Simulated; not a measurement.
System: In$_{3}$Sb$_{2}$As.

```
In Sb As
1.0
     6.00200    0.00000    0.00000
     0.00000    8.87120    0.00000
     0.00000    0.00000    3.06632
In Sb As
3 2 1
Direct
  0.00000 0.00000 0.40671
  0.00000 0.67435 0.90876
  0.00000 0.32565 0.90876
  0.50000 0.67647 0.13713
  0.50000 0.32353 0.13713
  0.50000 0.00000 0.25152
```

Space group Pmm2; a structure generated by program, which may or may not match a known phase.

Method: DFT PBE, scalar-relativistic, plane waves, PAW.

> What can the converged valence pseudo-density and electron localisation function tell about the bonding?

In–As (3.04 Å): ρ at the midpoint is about 0.21 e/Å³; the ELF is about 0.45 at the midpoint and 0.20 at its lowest between the atoms.
In–In (3.07 Å): ρ at the midpoint is about 0.19 e/Å³; the ELF is about 0.40 at the midpoint: no shared electron pair shows on this line.

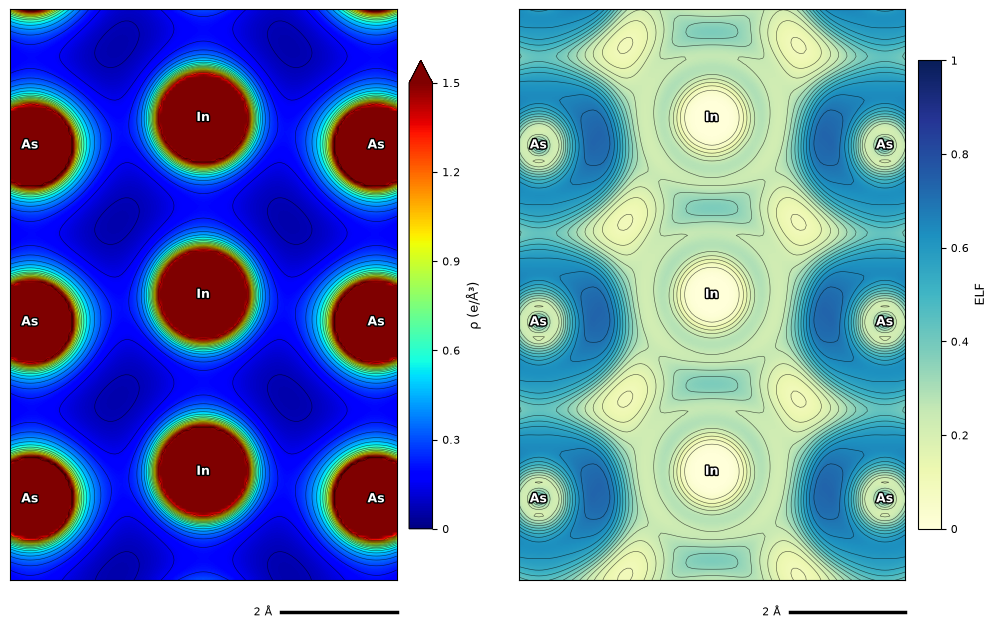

Computed valence pseudo-density and electron localisation function on the (010) plane of the conventional cell, in this order. 

Time and hardware: the PBE cell relaxation behind this (6 atoms in its input) took 21 min (wall time) on one thread of Intel Xeon at 2.5 GHz (Skylake/Cascade Lake), with a peak memory of 0.8 GiB. The host was shared with other jobs. The program was a development build.
